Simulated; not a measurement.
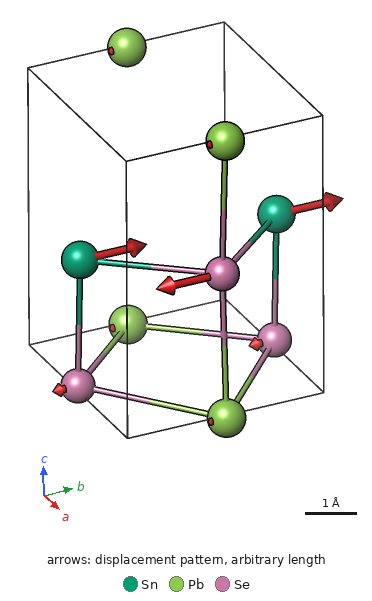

Normal modes of solid SnPbSe₂ (a generated structure), space group Pm (No. 6), at the zone centre. The optical levels lie at 38, 38, 44, 47, 67, 74, 75, 86, 90 cm⁻¹. One mode is drawn. Displacements are drawn as red arrows; their common scale and sign are arbitrary. A ball-and-stick model of the cell of the calculation, seen from a free direction.

Computed with an electronic-structure code, DFT PBE, scalar-relativistic, plane waves, PAW. (plane-wave cutoff 420 eV; k-point mesh 8 × 8 × 6; occupations gaussian; smearing width 0.01 eV; no spin polarisation)

Frequencies are those without the non-analytic (LO–TO) term.

> Which of these frequencies is the drawn mode's?

The level at 44 cm⁻¹. This is the A″ mode, optical level 3 of 9, counted from below, infrared- and Raman-active by symmetry. The Se (1b) and Se (1a) and Pb sublattices move against the Sn sublattice, along b; the kinetic energy is shared as Sn 58 %, Se 41 %, Pb 1 %.

Run time: the PBE phonon run behind this needed 21 min of wall time on one thread of Intel Xeon 6975P-C (Granite Rapids), with a peak memory of 1.7 GiB. The host was shared, so the time is rough. The program was a development build.
